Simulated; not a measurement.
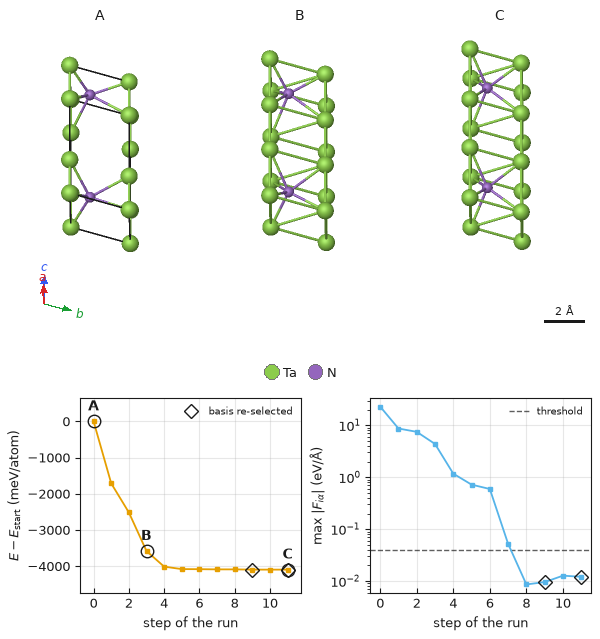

Frames of a relaxation of solid Ta₃N₂ (a generated structure, set up in P-6m2) (coarse preliminary run), marked on the history of the run. The picture is a ball-and-stick view of the cell of the calculation, seen from a free direction.

The calculation used DFT PBE, scalar-relativistic, plane waves, PAW. (plane-wave cutoff 420 eV; k-point mesh 6 × 6 × 4; occupations gaussian; smearing width 0.1 eV; no spin polarisation; cell and atoms relaxed; force threshold 0.04 eV/Å; at most 70 steps)

Question: What happens along the run?

Answer: The largest moves relative to the cell, 0.65 Å, are those of Ta atoms. By element the largest moves are Ta 0.65 Å, N 0.56 Å. The drawn cell changes as follows: a = b 3.403 → 2.940 Å (−13.6 %), c 7.399 → 8.615 Å (+16.4 %); the volume changes by −13.0 %. Some distances before and after: N–N 1.472 → 2.842 Å, Ta–Ta 1.934 → 2.905 Å, Ta–Ta 3.531 → 2.804 Å, Ta–Ta 3.403 → 2.940 Å. New near contacts form: Ta–Ta (3.53 → 2.80 Å). Bond angles that change, for instance: Ta–N–Ta 108.4° → 83.2°, N–Ta–N 95.4° → 81.4°, Ta–N–Ta 95.4° → 81.4°. The space group stays P-6m2 (No. 187). Over 9 accepted moves (11 points after the start) the energy falls by 4093 meV per atom. Largest force component: 23 eV/Å at the start, 0.012 eV/Å at the end. Pressure: 78.08 GPa at the start and −0.09 GPa at the end. The SCF was repeated twice at an unchanged geometry on a basis and grid sized afresh for the cell, which shifted the energy by 6.6 meV per atom at most. Energy changes below include the shifts from bases selected anew. From step 0 to 3: Ta atoms move most (0.59 Å), volume −6.8 %, energy −3579 meV per atom. From step 3 to 11: N atoms move most (0.21 Å), volume −6.7 %, energy −513 meV per atom.

```tsv
step	E − E(0), meV/atom	largest force component, eV/Å	pressure, GPa	volume, Å³/atom	note
0	0.00	22.9244	78.08	14.838	
1	-1711.90	8.6860	21.96	15.533	
2	-2513.34	7.4971	10.72	14.698	
3	-3579.19	4.3757	-1.90	13.829	
4	-4009.81	1.1730	-2.67	13.174	
5	-4077.99	0.7209	1.11	12.831	
6	-4080.34	0.5940	-1.09	12.916	
7	-4085.64	0.0522	0.05	12.882	
8	-4085.70	0.0086	-0.02	12.881	
9	-4092.31	0.0096	0.34	12.881	same geometry, new basis
10	-4092.49	0.0127	-0.09	12.901	
11	-4092.51	0.0121	-0.09	12.901	same geometry, new basis
```

The PBE cell relaxation behind this (5 atoms in its input) needed 1.7 min of wall time on one thread of Arm Neoverse N1, with a peak memory of 0.32 GiB. Launch command: `dft run input.yaml --threads 1 --pin off --max-ram 2560MiB --backend cpu --events-out ev --progress --plain --runs-dir out`. The host was shared, so the time is rough. The program was a development build.
